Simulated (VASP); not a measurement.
## Energy of Ge along a strain of the cell

System: Ge (I4₁/amd, 2 atoms in the cell).
Method: DFT, r2SCAN, plane waves, PAW (VASP 6.6.1).

The 5 runs differ only in the geometry, by a strain of the cell at fixed fractional positions. Against run 3, the strain is εzz = η. The structure was built on a prototype by a generator. The geometry comes from this level: r2SCAN (a point of a series of strains).

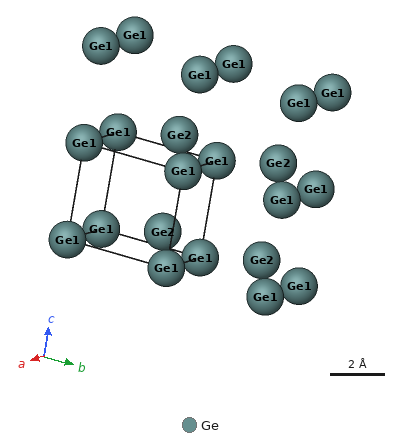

Figure 1. The structure of run 3 (spheres-only view of the reduced cell, repeated 1 × 2 × 2, seen slightly off an axis; atoms are numbered from 1 in the order of the input).

**INCAR of run 3**
```
ENCUT = 520.000000
SIGMA = 0.020000
EDIFF = 1.00e-07
ALGO = Normal
METAGGA = R2SCAN
PREC = Accurate
IBRION = -1
ISIF = 2
ISMEAR = -1
NBANDS = 21
NELM = 120
NSW = 0
LASPH = .TRUE.
LCHARG = .FALSE.
LWAVE = .FALSE.
LREAL = .FALSE.
```

**KPOINTS of run 3**
```
KPOINTS created by Atomic Simulation Environment
0
Gamma
8 8 8
0 0 0
```

**KPOINTS_OPT of run 3**
```
special points
6
Reciprocal
0.0000000000 0.0000000000 0.0000000000 1
0.5000000000 0.0000000000 0.5000000000 1
0.6250000000 0.2500000000 0.6250000000 1
0.3750000000 0.3750000000 0.7500000000 1
0.5000000000 0.5000000000 0.5000000000 1
0.5000000000 0.2500000000 0.7500000000 1
```

**POSCAR of run 3**
```
Ge
 1.0000000000000000
     0.0000000000000000    2.8368735120999999    2.8085047770000000
     2.8368735120999999    0.0000000000000000    2.8085047770000000
     2.8368735120999999    2.8368735120999999    0.0000000000000000
 Ge
   2
Cartesian
  0.0000000000000000  0.0000000000000000  0.0000000000000000
  1.4184367560500000  1.4184367560500000  1.4042523885000000
```

Command:
```bash
mpirun -np 1 vasp_std
```

Lattice vectors (Å) and fractional positions of run 3:
```
   0.000000    2.836874    2.808505
   2.836874    0.000000    2.808505
   2.836874    2.836874    0.000000
Ge  0.000000  0.000000  0.000000
Ge  0.250000  0.250000  0.250000
```

Run 4 differs from it as follows:
```diff
-     0.0000000000000000    2.8368735120999999    2.8085047770000000
-     2.8368735120999999    0.0000000000000000    2.8085047770000000
-     2.8368735120999999    2.8368735120999999    0.0000000000000000
+    -0.0000000000000000    2.8368735120893840    2.8368735120893840
+     2.8368735120893840    0.0000000000000000    2.8368735120893840
+     2.8368735120893840    2.8368735120893840   -0.0000000000000000
-  0.0000000000000000  0.0000000000000000  0.0000000000000000
-  1.4184367560500000  1.4184367560500000  1.4042523885000000
+  0.0000000000000000 -0.0000000000000000 -0.0000000000000000
+  1.4184367560446920  1.4184367560446920  1.4184367560446920
```

**Results, with one run withheld**

| run | strain parameter η (%) | free energy per atom, from the lowest run given (meV) | pressure (GPa) |
| --- | --- | --- | --- |
| 1 | −2.0202 | 7.78 | 2.38 |
| 2 | −1.0101 | 2.93 | 1.56 |
| 3 | 0.0000 | 0.00 | 0.77 |
| 4 | 1.0101 | ? | ? |
| 5 | 4.0404 | 6.28 | −1.82 |

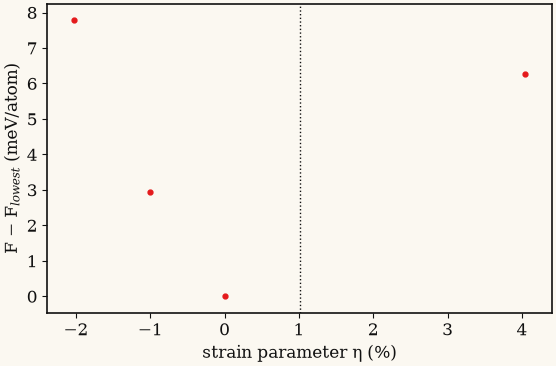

Figure 2. Free energy per atom of the runs given; the dotted line marks run 4.

What should run 4 give?

A quadratic polynomial in the coordinate, fitted to the 4 runs given, misses them by at most 0.03 meV per atom. With x = η − 0.2525, it reads F = −0.48056 − 1.5986 x + 0.89331 x² (meV per atom). At run 4 it gives −1.18 meV per atom, and the run itself gives −1.04. The fit has its minimum at η = 1.1473 %.

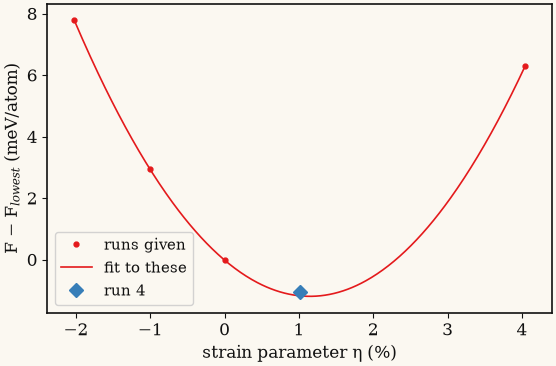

Figure 3. The fit and the withheld run.

**OSZICAR and lines of OUTCAR (run 4)**
```
N       E                     dE             d eps       ncg     rms          rms(c)
DAV:   1     0.171196132200E+03    0.17120E+03   -0.14803E+04  1345   0.370E+03
DAV:   2    -0.183953752053E+01   -0.17304E+03   -0.16849E+03  1223   0.641E+02
DAV:   3    -0.294702242561E+02   -0.27631E+02   -0.27441E+02  1423   0.146E+02
DAV:   4    -0.304134843277E+02   -0.94326E+00   -0.94283E+00  1353   0.316E+01
DAV:   5    -0.304298555052E+02   -0.16371E-01   -0.16371E-01  1378   0.457E+00    0.333E+00
DAV:   6    -0.277538307447E+02    0.26760E+01   -0.31237E-01  1273   0.938E+00    0.194E+00
DAV:   7    -0.277367298142E+02    0.17101E-01   -0.99465E-02  1557   0.413E+00    0.260E-01
[...]
DAV:   1    -0.272903211709E+03   -0.64426E+04      267
DAV:   2    -0.134041361230E+04   -0.10675E+04      252
DAV:   3    -0.150904462692E+04   -0.16863E+03      267
DAV:   4    -0.151455135645E+04   -0.55067E+01      307
DAV:   5    -0.151465008835E+04   -0.98732E-01      272
DAV:   6    -0.151465303579E+04   -0.29474E-02      302
DAV:   7    -0.151465316992E+04   -0.13413E-03      290
DAV:   8    -0.151465317573E+04   -0.58077E-05      307
DAV:   9    -0.151465317607E+04   -0.33881E-06      313
DAV:  10    -0.151465317608E+04   -0.12086E-07      191
[... from OUTCAR:]
   NELECT =      28.0000    total number of electrons
 E-fermi :   4.8921
  free  energy   TOTEN  =       -27.7359129659 eV
  energy  without entropy=      -27.7359121786  energy(sigma->0) =      -27.73591257
```

Cost: 5 timed runs behind this (r2SCAN single point; inputs of 2 atoms) took 2.2 to 3.5 min of wall time each (median 3.3 min), on one MPI rank of Intel Xeon Platinum 8488C. The hosts were shared with other jobs.
